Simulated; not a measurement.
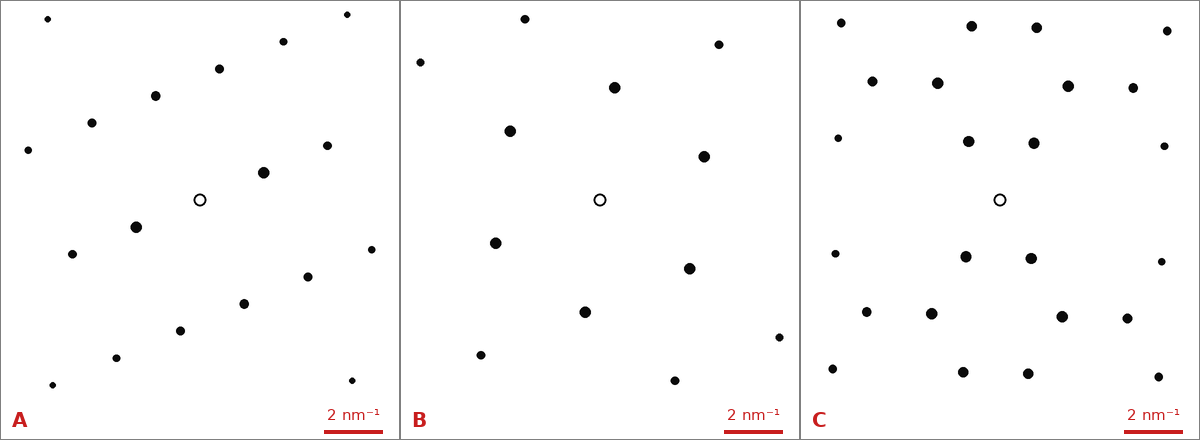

Kinematic zone-axis patterns, calculated for 200 keV electrons with B = 0.5 Å².

All three come from Rb, space group P6_3/mmc (No. 194), a = 5.057 Å, c = 24.724 Å (hexagonal axes). Structure: the end point of a relaxation with DFT PBE, scalar-relativistic, plane waves, PAW; the starting structure was generated, so it need not be a known form of this composition.

```
Rb
1.0
     5.05724    0.00000    0.00000
    -2.52862    4.37970    0.00000
     0.00000    0.00000   24.72421
Rb
6
Direct
  0.00000 0.00000 0.75000
  0.33333 0.66667 0.91667
  0.66667 0.33333 0.08333
  0.00000 0.00000 0.25000
  0.66667 0.33333 0.41667
  0.33333 0.66667 0.58333
```

Assign the zone axes [001], [101], [210] to A, B and C.

Answer. A is [210]: rectangular net of 0 0 6 at d = 4.12 Å and 1 -2 0 at d = 2.53 Å, at 90.0°. B is [001]: hexagonal net of 2 -1 0 at d = 2.53 Å and 1 1 0 at d = 2.53 Å, at 60.0°. C is [101]: centred rectangular net of 0 1 0 (itself too weak to see) at d = 4.38 Å and 1 0 -1 at d = 4.31 Å, at 60.5°.

Run time: the PBE cell relaxation behind this (6 atoms in its input) needed 78 s of wall time on one thread of Arm Neoverse V2, with a peak memory of 0.87 GiB. The host was shared with other jobs. The program was a development build.
